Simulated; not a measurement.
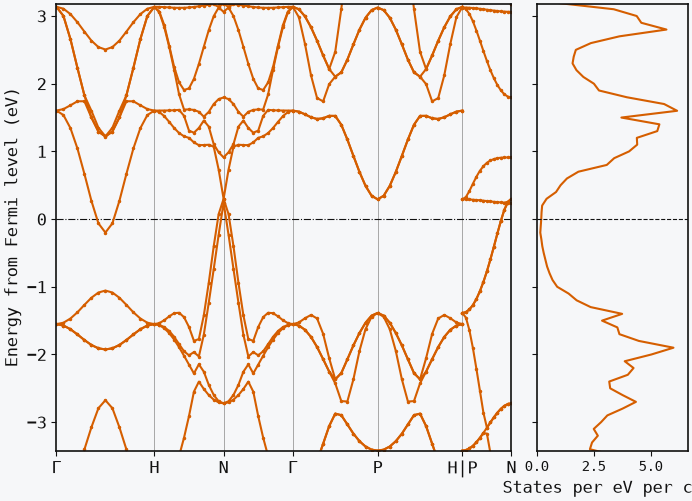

Band structure and density of states. Energies are counted from the Fermi level.

Q: Which system does the plot belong to?
A. Ru, space group P6_3/mmc (No. 194), 2 atoms in the cell, hcp type; PBE+SOC
B. Sn, space group I4_1/amd (No. 141), 2 atoms in the cell, beta type; PBE+SOC
C. Cr, space group Im-3m (No. 229), 2 atoms in the cell, bcc type; r2SCAN
D. Mn, space group P6_3/mmc (No. 194), 2 atoms in the cell, hcp type; HSE06

A: C. A metal: 3 bands cross the Fermi level along this path. The last band that the electron count would fill rises to 0.30 eV above the Fermi level at N, leaving holes there, and the next band dips to 0.20 eV below it between Γ and H, holding electrons: an overlap of 0.50 eV. Bands cross the Fermi level on Γ–H, H–N, N–Γ and P–N, and not on Γ–P and P–H. A body-centred cubic lattice: the path Γ–H–N–Γ–P–H|P–N runs through the special points of its Brillouin zone.

DFT r2SCAN, scalar-relativistic, plane waves, PAW, spin-polarised, 20×20×10 k mesh, Gaussian smearing of 0.05 eV.

Run times: 4 timed runs behind this (inputs of 2 atoms) took 43 s to 4.9 min of wall time each, on 2 to 4 threads (processor not recorded). Among them: HSE06 single point, 3.8 min on 4 threads. The program was a development build.
